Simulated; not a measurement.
**ThP: density, localisation and related maps**

The calculation's input:

```
crystal:
  lattice:
    - [4.5535278396, 0.0, 0.0]
    - [-2.2767639198, 3.9434707859, 0.0]
    - [2.2767639198, -1.314490262, 3.7179399122]
  atoms:
    - { symbol: Th, position: [0.0, 0.0, 0.0] }
    - { symbol: P, position: [0.25, 0.75, 0.25] }
basis:
  ecutwfc: 420
kpoints:
  mp_grid: { grid: [9, 9, 9] }
hamiltonian:
  xc: pbe
scf:
  occupations: { method: gaussian, width: 0.1 }
output:
  forces: true
  stress: true
  eigenvalues: true
  write_density: true
  write_potential: true
  elf: true
  volumetric_format: npy
magnetization:
  noncollinear: true
  spin_orbit: true
```

Launched as:

```sh
dft run input.yaml --threads 2 --pin off --max-ram 5632MiB --backend cpu --events-out ev --progress --plain --runs-dir out
```

Below, planes, directions and counts refer to the conventional cell (a = 6.44 Å, b = 6.44 Å, c = 6.44 Å, α = 90.00°, β = 90.00°, γ = 90.00°).

Space group F-43m; a generated structure, not necessarily the stable one; built by placing these elements on a known structure type.

These are results of an electronic-structure code, DFT PBE, spin-orbit coupling, plane waves, PAW, not measurements.

Core electrons are frozen (PAW), and the valence fields are smoothed inside the atomic spheres.

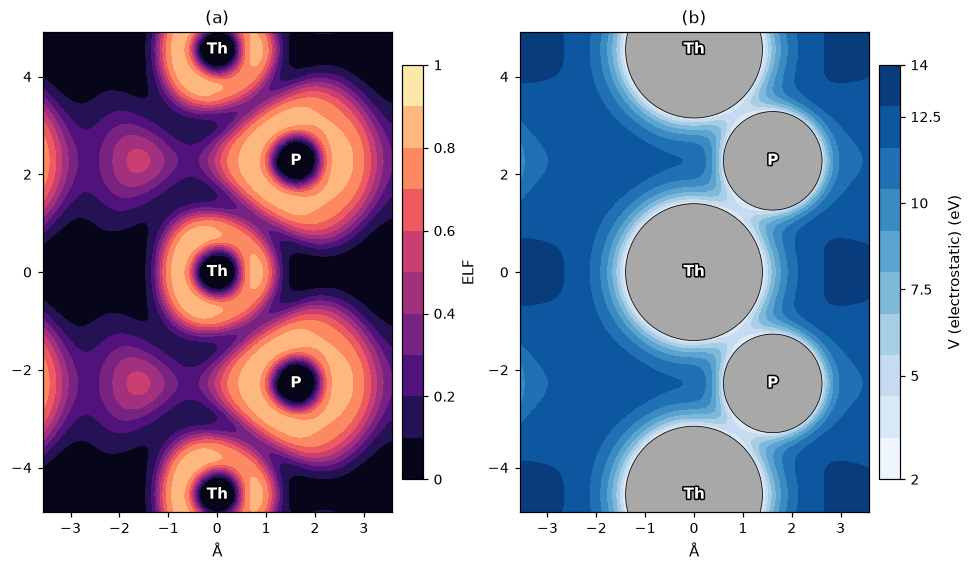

Figure 1. (a) ELF; (b) electrostatic potential energy of an electron on the (011) plane of the conventional cell. Grey discs cover the atomic cores in the potential map.

Interpret the plot.

Answer. The plane passes through Th and P nuclei. Th–P (2.79 Å): the ELF peaks at about 0.85 in the valence shell of P, 0.8 Å from its nucleus, and drops to about 0.35 between the two atoms. The features right at Th lie inside the PAW spheres, where the map follows smoothed inner orbitals and isn't to be read closely. Outside the cores the potential energy rises away from the atoms and is highest about 2.8 Å from the nearest atoms; its zero is arbitrary.

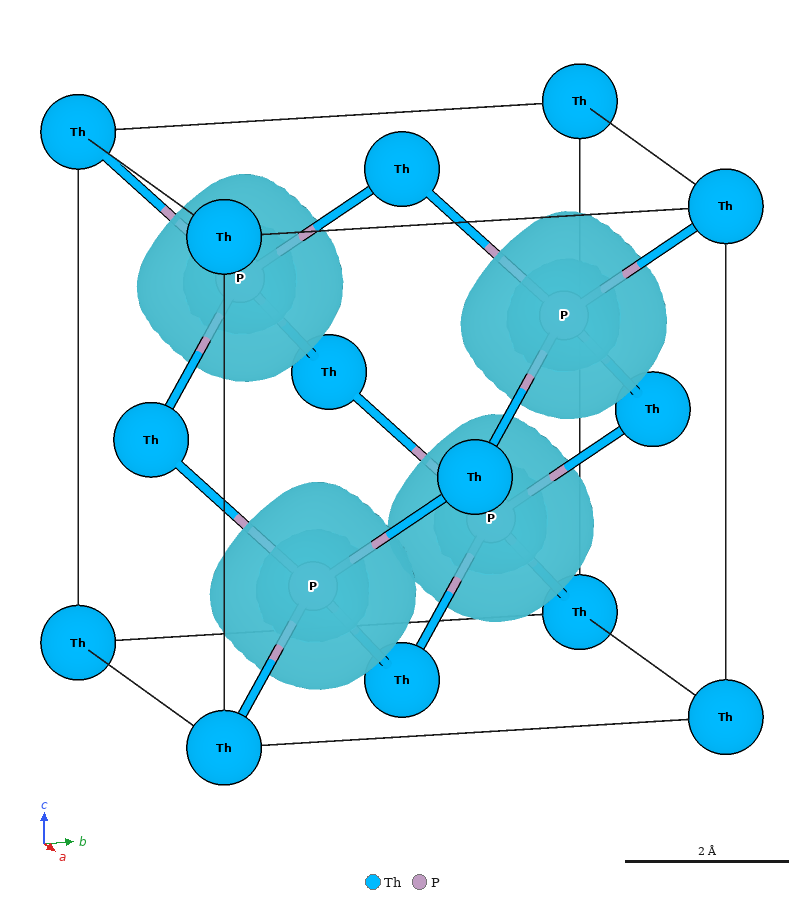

Figure 2. Isosurface of the electron localisation function at 0.75 (cyan), seen slightly off an axis. Core shells and regions of very low density are left out. Sticks mark near contacts.

What do the ELF domains correspond to?

Answer. The surface consists of four regions wrapped around P (the valence shell of each), counted in one cell of 8 atoms. Any copies at cell faces, edges or corners count once.

Does the calculation make it a metal, or give it a gap?

Answer. It has no gap at the Fermi level in this calculation.

Run time: the PBE single point with spin-orbit coupling behind this (2 atoms in its input) took 15 s of wall time on 2 threads of Arm Neoverse V1, with a peak memory of 0.57 GiB. The host was shared with other jobs. The program was a development build.
